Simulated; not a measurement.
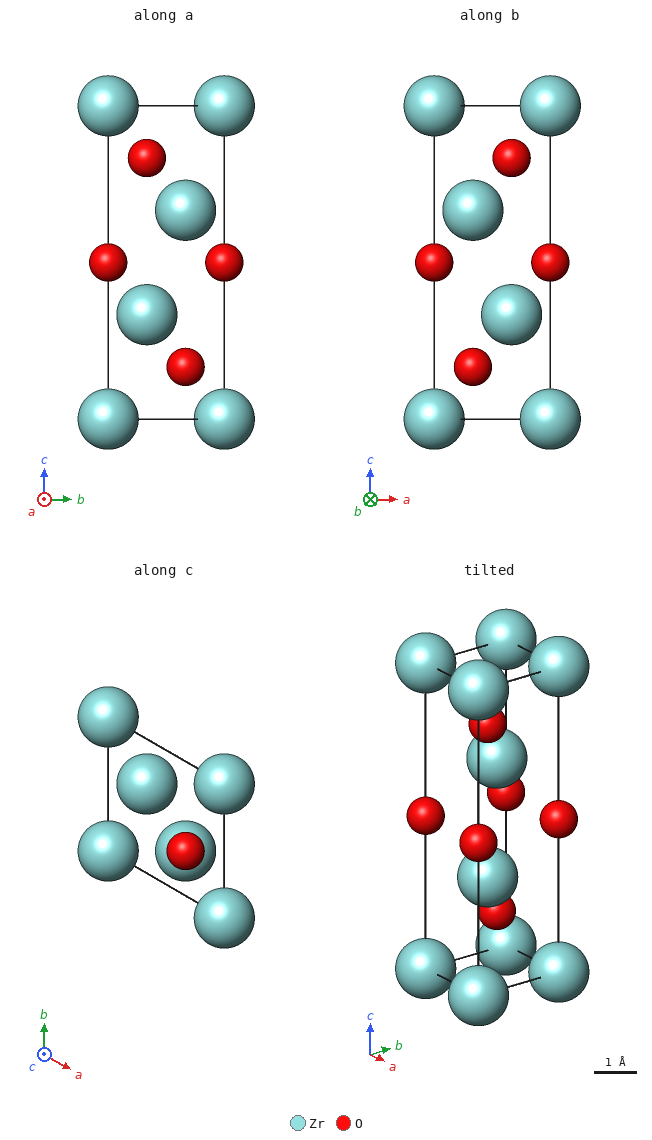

The structure above is drawn in spheres-only style and viewed along the a axis, along the b axis, along the c axis and slightly off an axis. The lines enclose the conventional unit cell; boundary atoms appear with their images.

Lattice parameters: a = 3.259 Å, b = 3.259 Å, c = 7.616 Å, α = 90.00°, β = 90.00°, γ = 120.00°. Put a along x and b in the xy plane.

### Write down what is shown as a POSCAR file.

```
Zr O
1.0
     3.259    0.000    0.000
    -1.630    2.823    0.000
     0.000    0.000    7.616
Zr O
3 3
Direct
  0.0000 0.0000 0.0000
  0.6667 0.3333 0.3333
  0.3333 0.6667 0.6667
  0.6667 0.3333 0.8333
  0.3333 0.6667 0.1667
  0.0000 0.0000 0.5000
```

The structure comes from a structure type filled with these elements by a generator (whether the compound takes this form wasn't checked). The geometry comes from a coarse first relaxation with DFT PBEsol, scalar-relativistic, plane waves, PAW.

Cost: the PBEsol cell relaxation behind this (6 atoms in its input) took 18 s of wall time on one thread of Arm Neoverse V2, with a peak memory of 0.36 GiB. The host was shared with other jobs. The program was a development build.
